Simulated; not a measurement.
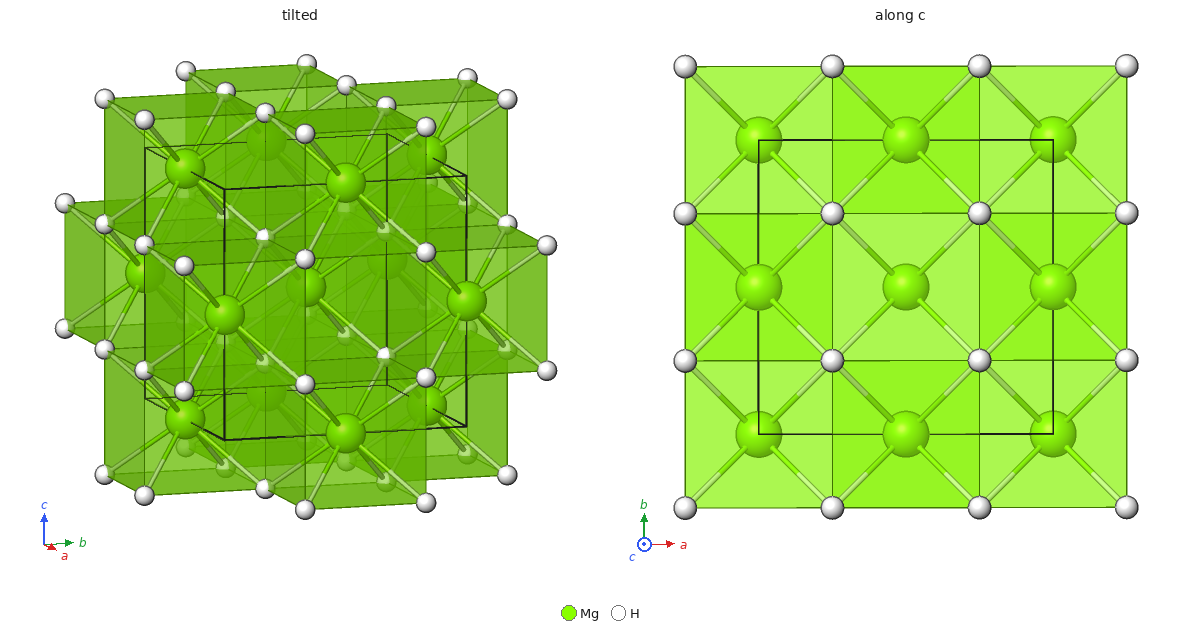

Figure: polyhedral view slightly off an axis and along the c axis. The wireframe shows the drawn cell (a repeat of the simulation cell). A few atoms beyond the faces are included.

MgH2, a = 4.757 Å, b = 4.757 Å, c = 4.757 Å, α = 90.00°, β = 90.00°, γ = 89.91°. Within 0.01 Å the space group is Fm-3m (No. 225), face-centred cubic: fluorite (CaF₂ type). The cell started as a structure type filled with these elements by a generator (whether the compound takes this form wasn't checked). Earlier steps of the study may have refined or changed the cell and positions. It was run through an electronic-structure code as a DFT input.

This one geometry was computed with an electronic-structure code (DFT, plane waves, PAW) at three levels of theory: r2SCAN, LDA and PBE.

### Which level gives the highest pressure at this volume, and what does that say about its equilibrium volume?

Highest: PBE (0.0 GPa), which points to the largest equilibrium volume. Lowest, with the smallest volume: LDA (-3.2 GPa). Levels within 0.5 GPa of each other can't be told apart.

### How does the band gap change with the level of theory?

All levels give a metal.

### Collect the results in a table.

| level | cutoff (eV) | k-mesh of the run's cell | gap (eV) | pressure (GPa) |
| --- | --- | --- | --- | --- |
| r2SCAN | 500 | 20×20×20 | metal | -1.2 |
| LDA | 420 | 20×20×20 | metal | -3.2 |
| PBE | 420 | 20×20×20 | metal | 0.0 |

Gaps are taken on the k-mesh, the band path or extra points of each run.

Wall-clock times with 3 atoms in the input: LDA single point, 53 s; PBE single point, 55 s; r2SCAN single point, 1.9 min. They ran on one thread of Arm Neoverse V1. Launch command: `dft run input.yaml --threads 1 --pin off --max-ram 2560MiB --backend cpu --events-out ev --progress --plain --runs-dir out`. Each time covers all that its run computed. The hosts were shared, so the times are rough. The program was a development build.
